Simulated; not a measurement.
System: ZrS₂.

Computed with an electronic-structure code: relaxed lattice of one prototype by several density functionals, zero stress, symmetry kept, spin-unpolarised plane waves.

```json
{"setting": "prototype", "value": "1T (CdI2) bulk"}
{"setting": "atoms in cell", "value": "3"}
{"setting": "periodic directions", "value": "3"}
```

Predict the volume per atom by functional. The cases: r2SCAN+rVV10; PBE-D4; PBE-D3(BJ).

PBE-D3(BJ) gives 21.850 Å³, PBE-D4 22.357 Å³ and r2SCAN+rVV10 22.827 Å³.

```
  functional  volume per atom (Å³)  lattice constant a (Å)  lattice constant c (Å)
r2SCAN+rVV10                22.827                   3.674                   5.857
      PBE-D4                22.357                   3.648                   5.820
  PBE-D3(BJ)                21.850                   3.639                   5.716
```

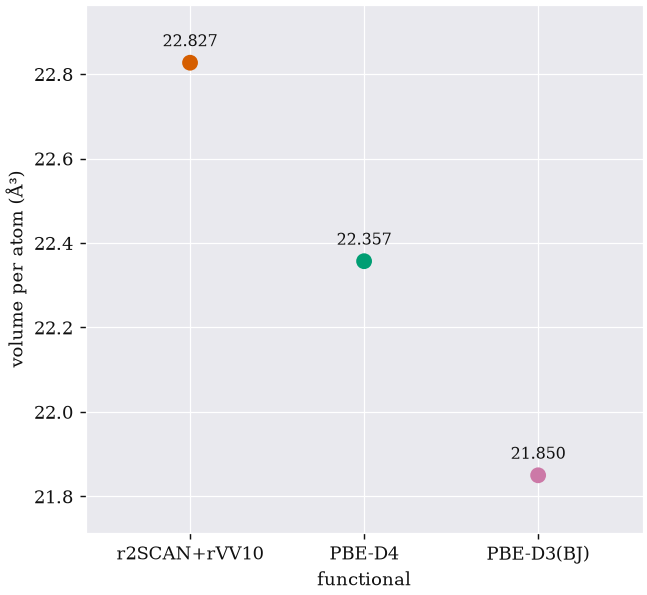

Wall-clock times with 3 atoms in the input: PBE-D3(BJ) relaxation, 4 s; PBE-D4 relaxation, 5.3 s; r2SCAN+rVV10 relaxation, 22 s. They ran on 4 threads of Arm Neoverse V1. This isn't a like-for-like benchmark. The hosts were shared, so the times are rough. The program was a development build.
